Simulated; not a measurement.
Run report: LuN, single-point calculation

The run: single-point calculation of LuN (Fm-3m, 2 atoms in the cell). Method and program: DFT, PBEsol, plane waves, PAW.

The structure was built on a prototype by a generator; it need not be a known phase.

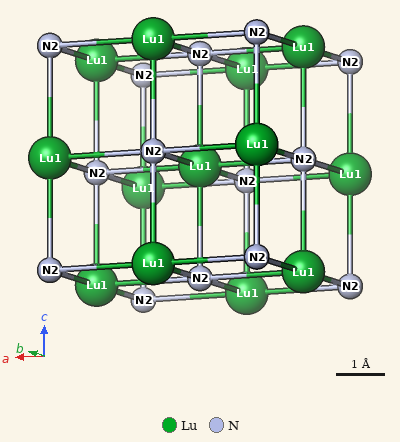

Fig. 1: The structure (ball-and-stick view of the cell 4 times as large as that of the calculation, set on its symmetry axes, seen at an oblique angle; atoms are numbered from 1 in the order of the input).

### Input file
```yaml
crystal:
  lattice:
    - [0.0, 2.3829990674, 2.3829990674]
    - [2.3829990674, 0.0, 2.3829990674]
    - [2.3829990674, 2.3829990674, 0.0]
  atoms:
    - { symbol: Lu, position: [0.5, 0.5, 0.5] }
    - { symbol: "N", position: [0.0, 0.0, 0.0] }
basis:
  ecutwfc: "40 Ry/bohr"
  ecutrho_ratio: 4
kpoints:
  mp_grid: { grid: [12, 12, 12] }
hamiltonian:
  xc: pbesol
scf:
  occupations: { method: gaussian, width: 0.05 }
  max_iter: 75
output:
  forces: true
  stress: true
```

Machine: 4 threads of Intel Xeon @ 2.70GHz, 189 GiB of memory available, shared host.

Run as:
```bash
dft run input.yaml --threads 4 --pin off --max-ram 9216MiB --backend cpu --events-out ev --progress --plain --runs-dir out
```

### The program's output
```
Error: YAML parse error: error: line 10 column 12: unknown unit factor `Ry/bohr`
  --> <input>:10:12
   |
 8 |     - { symbol: "N", position: [0.0, 0.0, 0.0] }
 9 | basis:
10 |   ecutwfc: "40 Ry/bohr"
   |            ^ unknown unit factor `Ry/bohr`
11 |   ecutrho_ratio: 4
12 | kpoints:
   |
```

### What the run reported

```csv
quantity,value
outcome,refused by the program
space group (tolerance 0.01 Å),Fm-3m (225)
```

### Diagnosis

This input holds a deliberate fault: a cutoff in the wrong unit (`basis.ecutwfc`). The program refused the input: “YAML parse error: error: line 10 column 12: unknown unit factor `Ry/bohr` --> <input>:10:12 | 8 | - { symbol: "N", position: [0.0, 0.0, 0.0] } 9 | basis: 10 | ecutwfc: "40 Ry/bohr" | ^ unknown unit factor `Ry/bohr` 11 | ecutrho_ratio: 4 12 | kpoints: |”

Timing: the run behind this (2 atoms in its input) lasted 0.03 s of wall time on 4 threads of Intel Xeon at 2.7 GHz. The machine was shared with other jobs. The program was a development build.
